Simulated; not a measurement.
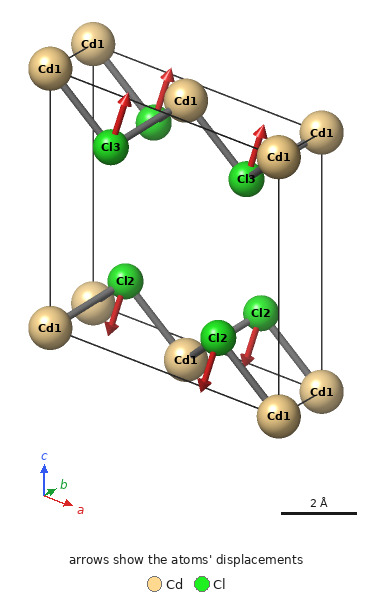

One vibrational mode of crystalline CdCl$_{2}$ (a generated structure) at the zone centre. The red arrows are the displacements of the atoms (eigenvector over the root of the mass), of arbitrary overall length and sign. Style: ball-and-stick. Shown: the conventional cell (2 times the calculation's cell), slightly off an axis. Lengths and directions refer to the drawn axes.

Theory: DFT PBE, scalar-relativistic, plane waves, PAW. (plane-wave cutoff 420 eV; k-point mesh 8 × 8 × 4; occupations fixed; no spin polarisation)

Frequencies are those without the non-analytic (LO–TO) term.

Give the symmetry, activity and frequency of this mode.

Answer. This is the A_g mode at 205 cm⁻¹, the highest optical level, Raman-active by symmetry. The Cd atoms stay at rest; all motion is along [1 0 3]; atoms of one kind move against one another, with no net shift of their sublattice.

Run time: the PBE phonon run behind this needed 9.6 min (wall time) on one thread of Arm Neoverse V1, with a peak memory of 1.1 GiB. The host was shared, and the program was a development build.
